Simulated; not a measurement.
# CdO: molecular dynamics (part 2 of 2)

CdO (Pm-3m, 24 atoms in the cell); DFT, PBEsol, plane waves, PAW, no spin polarisation; cutoff 420 eV, 2×2×2 k-mesh, Fermi–Dirac smearing of 0.02 eV. The structure was built on a prototype by a generator. The geometry comes from this level: r2SCAN. It belongs to a series of runs on one base structure; here: NVT, Langevin thermostat at 100 K.

Geometry of the input (Å; fractional positions):
```
5.7771  0.0000  0.0000
0.0000  5.7771  0.0000
0.0000  0.0000  8.6657
Cd 0.0000  0.0000  0.0000
O  0.2500  0.2500  0.1667
Cd 0.0000  0.0000  0.3333
O  0.2500  0.2500  0.5000
Cd 0.0000  0.0000  0.6667
O  0.2500  0.2500  0.8333
Cd 0.0000  0.5000  0.0000
O  0.2500  0.7500  0.1667
Cd 0.0000  0.5000  0.3333
O  0.2500  0.7500  0.5000
Cd 0.0000  0.5000  0.6667
O  0.2500  0.7500  0.8333
Cd 0.5000  0.0000  0.0000
O  0.7500  0.2500  0.1667
Cd 0.5000  0.0000  0.3333
O  0.7500  0.2500  0.5000
Cd 0.5000  0.0000  0.6667
O  0.7500  0.2500  0.8333
Cd 0.5000  0.5000  0.0000
O  0.7500  0.7500  0.1667
Cd 0.5000  0.5000  0.3333
O  0.7500  0.7500  0.5000
Cd 0.5000  0.5000  0.6667
O  0.7500  0.7500  0.8333
```

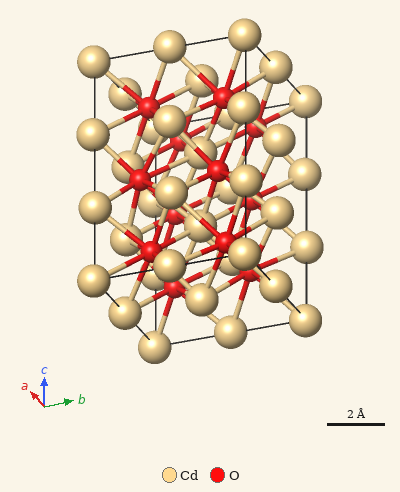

The geometry at step 15 of the log (ball-and-stick view of the cell of the calculation, seen at an oblique angle).

## File md.tsv, continued
```
7	21.000000	-1.0492425949e5	2.6157640155e-1	nan	84.3186	5	nan	nan	nan	nan	nan	nan	nan	nan	nan	nan	nan	nan	nan	nan	nan	nan	nan	0.0000000000e0
8	24.000000	-1.0492426425e5	2.7631763558e-1	nan	89.0704	5	nan	nan	nan	nan	nan	nan	nan	nan	nan	nan	nan	nan	nan	nan	nan	nan	nan	0.0000000000e0
9	27.000000	-1.0492428079e5	2.4272968510e-1	nan	78.2434	5	nan	nan	nan	nan	nan	nan	nan	nan	nan	nan	nan	nan	nan	nan	nan	nan	nan	0.0000000000e0
10	30.000000	-1.0492430644e5	2.7914933150e-1	nan	89.9832	6	nan	nan	nan	nan	nan	nan	nan	nan	nan	nan	nan	nan	nan	nan	nan	nan	nan	0.0000000000e0
11	33.000000	-1.0492434026e5	3.1378267346e-1	nan	101.1471	5	nan	nan	nan	nan	nan	nan	nan	nan	nan	nan	nan	nan	nan	nan	nan	nan	nan	0.0000000000e0
12	36.000000	-1.0492438149e5	3.3565692488e-1	nan	108.1982	5	nan	nan	nan	nan	nan	nan	nan	nan	nan	nan	nan	nan	nan	nan	nan	nan	nan	0.0000000000e0
13	39.000000	-1.0492443003e5	4.0261446398e-1	nan	129.7819	5	nan	nan	nan	nan	nan	nan	nan	nan	nan	nan	nan	nan	nan	nan	nan	nan	nan	0.0000000000e0
14	42.000000	-1.0492448617e5	4.4980596349e-1	nan	144.9939	5	nan	nan	nan	nan	nan	nan	nan	nan	nan	nan	nan	nan	nan	nan	nan	nan	nan	0.0000000000e0
15	45.000000	-1.0492454509e5	5.0042575187e-1	nan	161.3111	5	nan	nan	nan	nan	nan	nan	nan	nan	nan	nan	nan	nan	nan	nan	nan	nan	nan	0.0000000000e0
16	48.000000	-1.0492460554e5	5.9155598074e-1	nan	190.6867	5	nan	nan	nan	nan	nan	nan	nan	nan	nan	nan	nan	nan	nan	nan	nan	nan	nan	0.0000000000e0
17	51.000000	-1.0492466703e5	6.5274853789e-1	nan	210.4120	5	nan	nan	nan	nan	nan	nan	nan	nan	nan	nan	nan	nan	nan	nan	nan	nan	nan	0.0000000000e0
18	54.000000	-1.0492472417e5	6.7763402703e-1	nan	218.4338	6	nan	nan	nan	nan	nan	nan	nan	nan	nan	nan	nan	nan	nan	nan	nan	nan	nan	0.0000000000e0
19	57.000000	-1.0492477185e5	7.0218874547e-1	nan	226.3489	6	nan	nan	nan	nan	nan	nan	nan	nan	nan	nan	nan	nan	nan	nan	nan	nan	nan	0.0000000000e0
20	60.000000	-1.0492480903e5	7.4718905575e-1	nan	240.8547	9	nan	nan	nan	nan	nan	nan	nan	nan	nan	nan	nan	nan	nan	nan	nan	nan	nan	0.0000000000e0
21	63.000000	-1.0492483623e5	7.7225767711e-1	nan	248.9355	6	nan	nan	nan	nan	nan	nan	nan	nan	nan	nan	nan	nan	nan	nan	nan	nan	nan	0.0000000000e0
22	66.000000	-1.0492485692e5	7.5983172878e-1	nan	244.9300	6	nan	nan	nan	nan	nan	nan	nan	nan	nan	nan	nan	nan	nan	nan	nan	nan	nan	0.0000000000e0
23	69.000000	-1.0492487268e5	6.9137772183e-1	nan	222.8640	5	nan	nan	nan	nan	nan	nan	nan	nan	nan	nan	nan	nan	nan	nan	nan	nan	nan	0.0000000000e0
24	72.000000	-1.0492488615e5	6.7175360147e-1	nan	216.5382	5	nan	nan	nan	nan	nan	nan	nan	nan	nan	nan	nan	nan	nan	nan	nan	nan	nan	0.0000000000e0
25	75.000000	-1.0492489971e5	6.4052621827e-1	nan	206.4722	5	nan	nan	nan	nan	nan	nan	nan	nan	nan	nan	nan	nan	nan	nan	nan	nan	nan	0.0000000000e0
26	78.000000	-1.0492491100e5	6.1606989904e-1	nan	198.5887	5	nan	nan	nan	nan	nan	nan	nan	nan	nan	nan	nan	nan	nan	nan	nan	nan	nan	0.0000000000e0
27	81.000000	-1.0492492273e5	6.0947716767e-1	nan	196.4636	5	nan	nan	nan	nan	nan	nan	nan	nan	nan	nan	nan	nan	nan	nan	nan	nan	nan	0.0000000000e0
28	84.000000	-1.0492493244e5	5.8177350385e-1	nan	187.5334	5	nan	nan	nan	nan	nan	nan	nan	nan	nan	nan	nan	nan	nan	nan	nan	nan	nan	0.0000000000e0
29	87.000000	-1.0492493758e5	5.7431634934e-1	nan	185.1296	5	nan	nan	nan	nan	nan	nan	nan	nan	nan	nan	nan	nan	nan	nan	nan	nan	nan	0.0000000000e0
30	90.000000	-1.0492493599e5	5.6168778674e-1	nan	181.0588	6	nan	nan	nan	nan	nan	nan	nan	nan	nan	nan	nan	nan	nan	nan	nan	nan	nan	0.0000000000e0
```

## Trajectory as extended XYZ (Å, eV, eV/Å), 9 of the 31 frames kept, from step=0 to step=30
```
24
Lattice="5.7771 0.0000 0.0000 0.0000 5.7771 0.0000 0.0000 0.0000 8.6657" Properties=species:S:1:pos:R:3:forces:R:3 step=0 time_fs=0.0 energy=-104924.33125 temperature=95.8
Cd    0.0000    0.0000    0.0000    0.0000   0.0000   0.0000
O     1.4443    1.4443    1.4443    0.0000   0.0000   0.0000
Cd    0.0000    0.0000    2.8886    0.0000   0.0000   0.0000
O     1.4443    1.4443    4.3329    0.0000   0.0000   0.0000
Cd    0.0000    0.0000    5.7771    0.0000   0.0000   0.0000
O     1.4443    1.4443    7.2214    0.0000   0.0000   0.0000
Cd    0.0000    2.8886    0.0000    0.0000   0.0000   0.0000
O     1.4443    4.3329    1.4443    0.0000   0.0000   0.0000
Cd    0.0000    2.8886    2.8886    0.0000   0.0000   0.0000
O     1.4443    4.3329    4.3329    0.0000   0.0000   0.0000
Cd    0.0000    2.8886    5.7771    0.0000   0.0000   0.0000
O     1.4443    4.3329    7.2214    0.0000   0.0000   0.0000
Cd    2.8886    0.0000    0.0000    0.0000   0.0000   0.0000
O     4.3329    1.4443    1.4443    0.0000   0.0000   0.0000
Cd    2.8886    0.0000    2.8886    0.0000   0.0000   0.0000
O     4.3329    1.4443    4.3329    0.0000   0.0000   0.0000
Cd    2.8886    0.0000    5.7771    0.0000   0.0000   0.0000
O     4.3329    1.4443    7.2214    0.0000   0.0000   0.0000
Cd    2.8886    2.8886    0.0000    0.0000   0.0000   0.0000
O     4.3329    4.3329    1.4443    0.0000   0.0000   0.0000
Cd    2.8886    2.8886    2.8886    0.0000   0.0000   0.0000
O     4.3329    4.3329    4.3329    0.0000   0.0000   0.0000
Cd    2.8886    2.8886    5.7771    0.0000   0.0000   0.0000
O     4.3329    4.3329    7.2214    0.0000   0.0000   0.0000
24
Lattice="5.7771 0.0000 0.0000 0.0000 5.7771 0.0000 0.0000 0.0000 8.6657" Properties=species:S:1:pos:R:3:forces:R:3 step=4 time_fs=12.0 energy=-104924.28671 temperature=95.5
Cd    0.0117   -0.0094   -0.0144   -0.0578   0.0280   0.0972
O     1.4245    1.4335    1.4727    0.1555   0.0412  -0.1482
Cd    0.0020    0.0003    2.8863   -0.0259   0.0587  -0.1129
O     1.4607    1.4244    4.2871    0.0296  -0.0616   0.3344
Cd    0.0003   -0.0212    5.7720   -0.0629   0.0339  -0.0140
O     1.4318    1.4813    7.2489    0.0640  -0.1196  -0.1856
Cd    0.0095    2.8805    0.0155   -0.1852  -0.0149   0.0202
O     1.4366    4.3281    1.4672    0.2044  -0.0662  -0.0509
Cd   -0.0027    2.9032    2.8990    0.0061  -0.0797  -0.1097
O     1.4508    4.2838    4.3224   -0.0415   0.0657   0.2514
Cd    0.0058    2.8820    5.7663   -0.0421  -0.0889   0.1014
O     1.4206    4.3286    7.2372    0.0647   0.1896  -0.0799
Cd    2.8918   -0.0031   -0.0053    0.0715   0.0512   0.1259
O     4.3502    1.4273    1.4374   -0.1905   0.3020   0.0463
Cd    2.8855    0.0069    2.9005    0.0324  -0.0733  -0.1554
O     4.3479    1.3620    4.3248    0.0416   0.1679   0.1795
Cd    2.8799    0.0316    5.7782    0.0469  -0.1027   0.0245
O     4.3305    1.4558    7.2395   -0.0666   0.0456  -0.1486
Cd    2.8716    2.8955   -0.0005    0.1633  -0.0451   0.1277
O     4.3608    4.3753    1.4119   -0.1457  -0.1904  -0.0107
Cd    2.8943    2.8869    2.8939   -0.0062   0.0074  -0.0878
O     4.3263    4.3117    4.3119    0.0093  -0.2910   0.0192
Cd    2.8929    2.8955    5.7910    0.0489   0.1290  -0.0454
O     4.3268    4.3466    7.2106   -0.1139   0.0132  -0.1785
24
Lattice="5.7771 0.0000 0.0000 0.0000 5.7771 0.0000 0.0000 0.0000 8.6657" Properties=species:S:1:pos:R:3:forces:R:3 step=8 time_fs=24.0 energy=-104924.26425 temperature=89.1
Cd    0.0165   -0.0206   -0.0269   -0.0595   0.1059   0.1355
O     1.4210    1.3975    1.4885    0.1759  -0.0063  -0.3090
Cd    0.0005    0.0025    2.8818   -0.0371   0.0761  -0.1904
O     1.4821    1.4061    4.2511    0.0831  -0.0889   0.5251
Cd   -0.0002   -0.0427    5.7701   -0.0922   0.0747  -0.0312
O     1.4218    1.5071    7.2596    0.0573  -0.0938  -0.2502
Cd    0.0081    2.8782    0.0314   -0.2725  -0.0759  -0.0321
O     1.4406    4.3019    1.4877    0.3195  -0.1570  -0.0268
Cd   -0.0027    2.9180    2.9054    0.0055  -0.1632  -0.1669
O     1.4492    4.2368    4.3355   -0.0332   0.1740   0.3755
Cd    0.0100    2.8798    5.7585   -0.0807  -0.1962   0.2036
O     1.4014    4.3464    7.2466    0.1036   0.2910  -0.0341
Cd    2.8970   -0.0011   -0.0056    0.0916   0.0878   0.1642
O     4.3549    1.4582    1.4408   -0.2596   0.4188   0.0718
Cd    2.8804    0.0188    2.9111    0.0751  -0.2301  -0.2615
O     4.3764    1.2796    4.3233    0.0677   0.2258   0.2749
Cd    2.8746    0.0619    5.7799    0.0650  -0.2336   0.0746
O     4.3188    1.4609    7.2345   -0.0888   0.0103  -0.1288
Cd    2.8564    2.9048    0.0071    0.2447  -0.0751   0.1444
O     4.3835    4.4012    1.3699   -0.2041  -0.0644  -0.0382
Cd    2.8948    2.8808    2.9030    0.0000   0.0647  -0.1381
O     4.3285    4.2685    4.2902   -0.0513  -0.4777  -0.0814
Cd    2.8937    2.8963    5.7997    0.0777   0.2879  -0.0216
O     4.3170    4.3402    7.1826   -0.1875   0.0451  -0.2593
24
Lattice="5.7771 0.0000 0.0000 0.0000 5.7771 0.0000 0.0000 0.0000 8.6657" Properties=species:S:1:pos:R:3:forces:R:3 step=11 time_fs=33.0 energy=-104924.34026 temperature=101.1
Cd    0.0186   -0.0264   -0.0301   -0.0207   0.1629   0.0959
O     1.4337    1.3611    1.4778    0.0740  -0.0181  -0.3505
Cd   -0.0022    0.0059    2.8754   -0.0407   0.0874  -0.1799
O     1.5068    1.3914    4.2472    0.0727  -0.0357   0.4711
Cd   -0.0002   -0.0565    5.7703   -0.1083   0.1017  -0.0483
O     1.4177    1.5173    7.2562    0.0289   0.0081  -0.2347
Cd    0.0047    2.8769    0.0379   -0.2740  -0.1096  -0.0807
O     1.4616    4.2880    1.5058    0.3025  -0.2970   0.0036
Cd   -0.0037    2.9256    2.9104    0.0400  -0.2005  -0.1949
O     1.4411    4.2222    4.3572   -0.0936   0.2142   0.3651
Cd    0.0086    2.8775    5.7550   -0.0589  -0.2669   0.2577
O     1.3952    4.3694    7.2466    0.1247   0.2692   0.1060
Cd    2.9032   -0.0009   -0.0039    0.0772   0.1250   0.1296
O     4.3492    1.5066    1.4563   -0.2060   0.4427   0.0949
Cd    2.8750    0.0261    2.9149    0.1283  -0.3138  -0.2806
O     4.3981    1.2412    4.3350    0.1340   0.0893   0.2564
Cd    2.8678    0.0811    5.7794    0.0809  -0.3277   0.1209
O     4.3129    1.4630    7.2262   -0.0902   0.0032   0.0162
Cd    2.8488    2.9118    0.0142    0.2520  -0.1138   0.1245
O     4.3983    4.4245    1.3459   -0.1456   0.1126  -0.1124
Cd    2.8934    2.8799    2.9121   -0.0308   0.0745  -0.1492
O     4.3175    4.2122    4.2742   -0.0754  -0.4376  -0.1965
Cd    2.8980    2.8962    5.8077    0.0379   0.3828  -0.0108
O     4.3138    4.3406    7.1436   -0.2092   0.0472  -0.2032
24
Lattice="5.7771 0.0000 0.0000 0.0000 5.7771 0.0000 0.0000 0.0000 8.6657" Properties=species:S:1:pos:R:3:forces:R:3 step=15 time_fs=45.0 energy=-104924.54509 temperature=161.3
Cd    0.0236   -0.0294   -0.0371    0.0250   0.2017  -0.0442
O     1.4563    1.3157    1.4424   -0.0947  -0.1847  -0.2431
Cd    0.0002    0.0158    2.8630   -0.0701   0.0632  -0.1639
O     1.5469    1.3726    4.2875    0.0562   0.2009   0.1151
Cd   -0.0014   -0.0700    5.7673   -0.0547   0.0763  -0.0006
O     1.4057    1.5294    7.2340   -0.0175   0.1016  -0.1405
Cd   -0.0063    2.8700    0.0443   -0.2003  -0.0914  -0.1736
O     1.5051    4.2384    1.5310    0.1346  -0.3519   0.1457
Cd   -0.0060    2.9318    2.9201    0.1560  -0.1967  -0.2536
O     1.4063    4.2431    4.4056   -0.1047   0.1814   0.2006
Cd    0.0074    2.8678    5.7512   -0.0269  -0.3052   0.3568
O     1.3903    4.3922    7.2528    0.1436   0.2226   0.3664
Cd    2.9046   -0.0020    0.0038    0.0689   0.1574  -0.0222
O     4.3397    1.5944    1.4857   -0.0720   0.3712   0.1869
Cd    2.8660    0.0372    2.9193    0.2218  -0.3862  -0.2728
O     4.4300    1.1905    4.3605    0.2104  -0.1324   0.0987
Cd    2.8631    0.0999    5.7765    0.0839  -0.4857   0.2871
O     4.3024    1.4773    7.2235   -0.1039  -0.0049   0.2561
Cd    2.8434    2.9171    0.0213    0.2026  -0.1541   0.0447
O     4.4037    4.4696    1.2892    0.0309   0.3680  -0.1050
Cd    2.8917    2.8831    2.9265   -0.1750   0.0275  -0.1795
O     4.3012    4.1168    4.2372   -0.1494  -0.2532  -0.3028
Cd    2.9043    2.8940    5.8154   -0.0484   0.4899   0.0249
O     4.3059    4.3494    7.0785   -0.2163   0.0847  -0.1814
24
Lattice="5.7771 0.0000 0.0000 0.0000 5.7771 0.0000 0.0000 0.0000 8.6657" Properties=species:S:1:pos:R:3:forces:R:3 step=19 time_fs=57.0 energy=-104924.77185 temperature=226.3
Cd    0.0287   -0.0298   -0.0453    0.1415   0.3162  -0.2872
O     1.4658    1.2652    1.3955   -0.1791  -0.4196  -0.0738
Cd    0.0081    0.0267    2.8524   -0.1133   0.0584  -0.1570
O     1.5885    1.3727    4.3471    0.1035   0.4367  -0.4122
Cd    0.0027   -0.0858    5.7641    0.0456   0.0682   0.1763
O     1.3949    1.5563    7.1915   -0.0385   0.2343  -0.0019
Cd   -0.0264    2.8556    0.0412   -0.0620  -0.0366  -0.2403
O     1.5487    4.1510    1.5552   -0.0993  -0.1739   0.2904
Cd   -0.0082    2.9404    2.9296    0.3650  -0.1851  -0.2768
O     1.3751    4.2898    4.4613   -0.1606   0.1052  -0.0283
Cd    0.0118    2.8574    5.7527   -0.0216  -0.3515   0.3755
O     1.4030    4.4346    7.2914    0.0832   0.1352   0.5155
Cd    2.9035   -0.0042    0.0118    0.0267   0.2297  -0.2657
O     4.3327    1.7155    1.5399    0.0221   0.0594   0.1625
Cd    2.8570    0.0384    2.9209    0.2927  -0.3356  -0.2001
O     4.4828    1.1345    4.3920    0.1451  -0.2709  -0.1401
Cd    2.8636    0.1105    5.7674    0.1215  -0.5854   0.5059
O     4.3029    1.4859    7.2417   -0.1418   0.0030   0.4830
Cd    2.8388    2.9216    0.0248    0.1236  -0.2222  -0.0946
O     4.4176    4.5332    1.2014    0.0967   0.4543   0.1730
Cd    2.8872    2.8876    2.9298   -0.5096  -0.2466  -0.1977
O     4.2621    4.0076    4.1885    0.0278   0.2133  -0.1370
Cd    2.9137    2.8982    5.8230   -0.1531   0.4632   0.0298
O     4.2831    4.3617    7.0024   -0.1159   0.0503  -0.1992
24
Lattice="5.7771 0.0000 0.0000 0.0000 5.7771 0.0000 0.0000 0.0000 8.6657" Properties=species:S:1:pos:R:3:forces:R:3 step=22 time_fs=66.0 energy=-104924.85693 temperature=244.9
Cd    0.0357   -0.0283   -0.0562    0.2570   0.4913  -0.5076
O     1.4527    1.2092    1.3684   -0.0686  -0.3804   0.0446
Cd    0.0170    0.0372    2.8404   -0.1442   0.0307  -0.1569
O     1.6286    1.3887    4.3751    0.0745   0.5723  -0.6565
Cd    0.0055   -0.0998    5.7612    0.1597   0.0714   0.3876
O     1.3731    1.5920    7.1669   -0.0319   0.3172   0.0635
Cd   -0.0388    2.8409    0.0373    0.0255   0.0405  -0.2322
O     1.5685    4.0883    1.5827   -0.2362  -0.0372   0.2325
Cd   -0.0096    2.9469    2.9323    0.5506  -0.1189  -0.2182
O     1.3562    4.3350    4.5002   -0.1627  -0.0379  -0.1699
Cd    0.0202    2.8481    5.7546   -0.0815  -0.3586   0.2936
O     1.4213    4.4803    7.3444    0.0688  -0.0054   0.4288
Cd    2.9061   -0.0090    0.0119   -0.0054   0.3212  -0.3737
O     4.3386    1.8026    1.5803    0.0028  -0.2095  -0.0291
Cd    2.8550    0.0320    2.9259    0.3305  -0.2917  -0.1937
O     4.5188    1.0736    4.4107    0.0449  -0.1474  -0.3361
Cd    2.8645    0.1118    5.7607    0.1095  -0.5818   0.6300
O     4.2934    1.4878    7.2692   -0.2130   0.0600   0.5484
Cd    2.8374    2.9229    0.0256    0.0675  -0.2700  -0.1244
O     4.4431    4.6029    1.1504   -0.0635   0.1846   0.5007
Cd    2.8799    2.8888    2.9328   -0.9204  -0.6224  -0.3221
O     4.2237    3.9315    4.1489    0.4320   0.6571   0.3015
Cd    2.9206    2.9031    5.8315   -0.2136   0.3692  -0.0048
O     4.2615    4.3797    6.9381    0.0177  -0.0544  -0.1060
24
Lattice="5.7771 0.0000 0.0000 0.0000 5.7771 0.0000 0.0000 0.0000 8.6657" Properties=species:S:1:pos:R:3:forces:R:3 step=26 time_fs=78.0 energy=-104924.91100 temperature=198.6
Cd    0.0532   -0.0288   -0.0759   -0.0209   0.6767  -0.5272
O     1.4368    1.1118    1.3380    0.1084  -0.0383   0.2706
Cd    0.0275    0.0479    2.8253   -0.2033  -0.0346  -0.1848
O     1.6795    1.4571    4.3604   -0.0050   0.3718  -0.4916
Cd    0.0108   -0.1183    5.7615    0.2263   0.1397   0.5723
O     1.3394    1.6535    7.1636    0.0565   0.2961  -0.0418
Cd   -0.0546    2.8237    0.0232    0.0726   0.1786  -0.0261
O     1.5659    4.0154    1.6266   -0.3984   0.1096  -0.0614
Cd   -0.0092    2.9551    2.9387    0.5871  -0.0166  -0.0932
O     1.3337    4.3814    4.5358    0.0527  -0.1093  -0.2198
Cd    0.0304    2.8326    5.7556   -0.2179  -0.3216   0.0720
O     1.4455    4.5449    7.4404    0.1968  -0.3857  -0.1103
Cd    2.9069   -0.0079    0.0113    0.2137   0.4097  -0.3725
O     4.3472    1.8967    1.6209   -0.0193  -0.4863  -0.3536
Cd    2.8552    0.0165    2.9293    0.3978  -0.2924  -0.2078
O     4.5504    1.0006    4.4124   -0.1115   0.1930  -0.3880
Cd    2.8644    0.1137    5.7552    0.0043  -0.3837   0.5594
O     4.2711    1.4941    7.3254   -0.3126   0.1301   0.4057
Cd    2.8359    2.9240    0.0234   -0.0105  -0.2440  -0.0013
O     4.4595    4.6934    1.1357   -0.2677  -0.1647   0.7677
Cd    2.8592    2.8826    2.9367   -0.8693  -0.8063  -0.2276
O     4.2060    3.8958    4.1295    0.6122   0.7699   0.5824
Cd    2.9297    2.9170    5.8409   -0.2313   0.2381  -0.0978
O     4.2456    4.4134    6.8675    0.1394  -0.2298   0.1748
24
Lattice="5.7771 0.0000 0.0000 0.0000 5.7771 0.0000 0.0000 0.0000 8.6657" Properties=species:S:1:pos:R:3:forces:R:3 step=30 time_fs=90.0 energy=-104924.93599 temperature=181.1
Cd    0.0736   -0.0254   -0.0964   -0.6728   0.5166  -0.2434
O     1.4370    1.0100    1.3342    0.1868   0.4085   0.3903
Cd    0.0299    0.0563    2.8122   -0.2079  -0.1849  -0.1994
O     1.7338    1.5444    4.3237   -0.1959  -0.1726   0.0023
Cd    0.0191   -0.1345    5.7680    0.2098   0.2201   0.4825
O     1.3139    1.7260    7.1551    0.1424  -0.0036  -0.0378
Cd   -0.0695    2.8145    0.0075    0.1346   0.3773   0.2952
O     1.5283    3.9551    1.6529   -0.3736   0.1541  -0.4509
Cd   -0.0043    2.9552    2.9497    0.2363   0.0528   0.0572
O     1.3215    4.4035    4.5461    0.3306  -0.0098  -0.1635
Cd    0.0310    2.8199    5.7565   -0.3718  -0.2018  -0.2660
O     1.4882    4.5813    7.5044    0.1853  -0.6279  -0.6144
Cd    2.9098    0.0014    0.0106    0.7099   0.3915  -0.2430
O     4.3525    1.9474    1.6320   -0.0599  -0.4918  -0.4145
Cd    2.8542   -0.0028    2.9227    0.4704  -0.3244  -0.1362
O     4.5746    0.9417    4.3870   -0.2416   0.6037  -0.0953
Cd    2.8652    0.1132    5.7542   -0.0688  -0.1555   0.2922
O     4.2394    1.5204    7.4043   -0.3266   0.0472   0.0679
Cd    2.8386    2.9244    0.0213   -0.1376  -0.1042   0.2509
O     4.4571    4.7574    1.1918   -0.2564  -0.1336   0.4962
Cd    2.8323    2.8748    2.9403    0.0893  -0.4014   0.0441
O     4.2303    3.9302    4.1584    0.1928   0.1422   0.2243
Cd    2.9361    2.9336    5.8544   -0.2110   0.1978  -0.2538
O     4.2474    4.4454    6.8371    0.2356  -0.3002   0.5153
```

The PBEsol dynamics run behind this (24 atoms in its input) took 4.5 min of wall time on 4 threads of Arm Neoverse N1, with a peak memory of 1.5 GiB. The command was `dft run input.yaml --threads 4 --pin off --max-ram 3686MiB --backend cpu --events-out ev --progress --plain --runs-dir out`. The host was shared, and the program was a development build.
